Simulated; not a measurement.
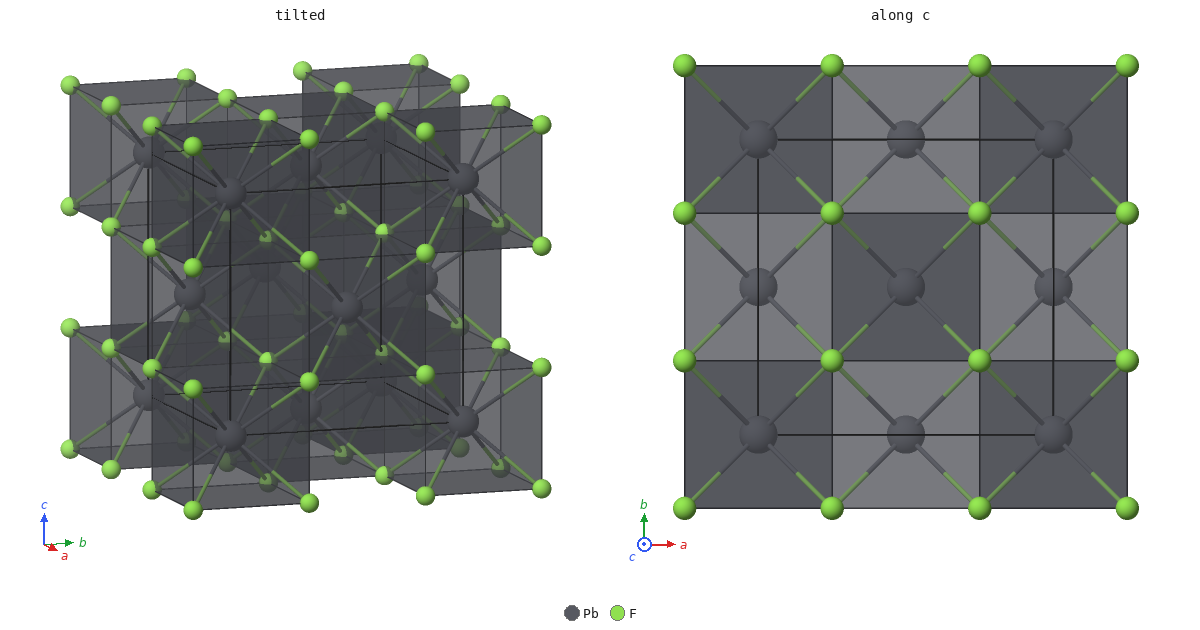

We look at a polyhedral model of the crystal slightly off an axis and along the c axis. The frame is the conventional unit cell; atoms at its boundary are shown with their periodic copies. Some neighbours outside the box are added.

PbF₂, fluorite (CaF₂ type), space group Fm-3m (No. 225), a = 6.001 Å, b = 6.001 Å, c = 6.001 Å, α = 90.00°, β = 90.00°, γ = 90.00°. Starting structure: a structure type known for this compound. The cell was then set to another volume. The program was used for an electronic-structure calculation on it.

This one geometry was computed with an electronic-structure code (DFT, plane waves, PAW) at six levels of theory: PBE, LDA, r2SCAN, HSE06, PBEsol and PBE with spin-orbit coupling.

### Which level gives the highest pressure at this volume, and what does that say about its equilibrium volume?

Highest: PBE (0.0 GPa) and PBE with spin-orbit coupling (-0.1 GPa), which points to the largest equilibrium volume. Lowest, with the smallest volume: LDA (-6.7 GPa). Levels within 0.5 GPa of each other can't be told apart.

### How does the band gap change with the level of theory?

PBE with spin-orbit coupling: a gap of 4.04 eV on the k-mesh; LDA: a gap of 4.26 eV on the k-mesh; PBEsol: a gap of 4.32 eV on the k-mesh; PBE: a gap of 4.43 eV on the k-mesh; r2SCAN: a gap of 4.95 eV on the k-mesh; HSE06: a gap of 5.79 eV on the k-mesh.

### Collect the results in a table.

| level | cutoff (eV) | k-mesh of the run's cell | gap (eV) | pressure (GPa) |
| --- | --- | --- | --- | --- |
| PBE | 420 | 10×10×10 | 4.43 | 0.0 |
| LDA | 420 | 10×10×10 | 4.26 | -6.7 |
| r2SCAN | 500 | 10×10×10 | 4.95 | -2.8 |
| HSE06 | 420 | 6×6×6 | 5.79 | -1.6 |
| PBEsol | 420 | 10×10×10 | 4.32 | -3.5 |
| PBE with spin-orbit coupling | 420 | 10×10×10 | 4.04 | -0.1 |

Gaps are taken on the k-mesh, the band path or extra points of each run.

Wall times with 3 atoms in the input: PBE single point, 1.5 s; LDA single point, 1.8 s; PBEsol single point, 1.8 s; r2SCAN single point, 5.6 s; PBE single point with spin-orbit coupling, 14 s; HSE06 single point, 35 s. They ran on 2 threads of Arm Neoverse V1. Launch command: `dft run input.yaml --threads 2 --pin off --max-ram 2662MiB --backend cpu --events-out ev --progress --plain --runs-dir out`. Each time covers all that its run computed. The hosts were shared with other jobs. The program was a development build.
